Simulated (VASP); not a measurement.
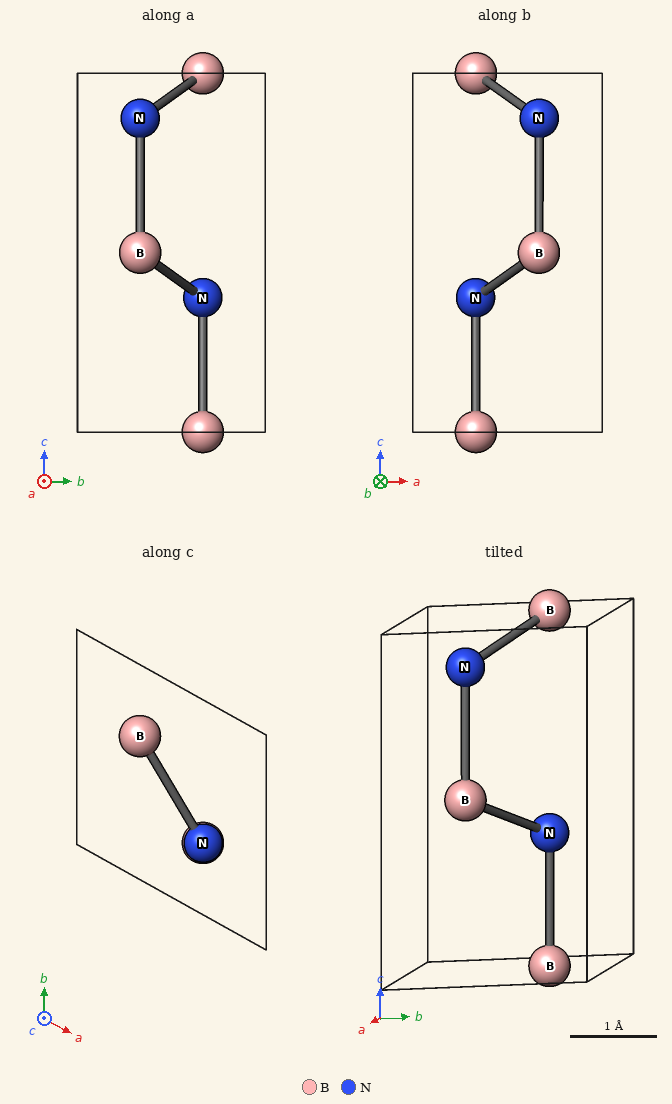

Crystal structure, ball-and-stick style, seen along the a axis, along the b axis, along the c axis and slightly off an axis. Thin lines show the unit cell, with boundary atoms drawn in all their periodic places.

Lattice parameters: a = 2.544 Å, b = 2.522 Å, c = 4.208 Å, α = 90.00°, β = 90.00°, γ = 119.14°. Put a along x and b in the xy plane.

From the views, write a POSCAR file, with free fractional coordinates to two decimals.

```
B N
1.0
     2.544    0.000    0.000
    -1.228    2.203    0.000
     0.000    0.000    4.208
B N
2 2
Direct
  0.33 0.67 0.00
  0.67 0.33 0.50
  0.33 0.67 0.37
  0.67 0.33 0.87
```

It goes back to a structure type filled with these elements by a generator (whether the compound takes this form wasn't checked). The cell was then strained or its atoms displaced on purpose. It went into a calculation with VASP.
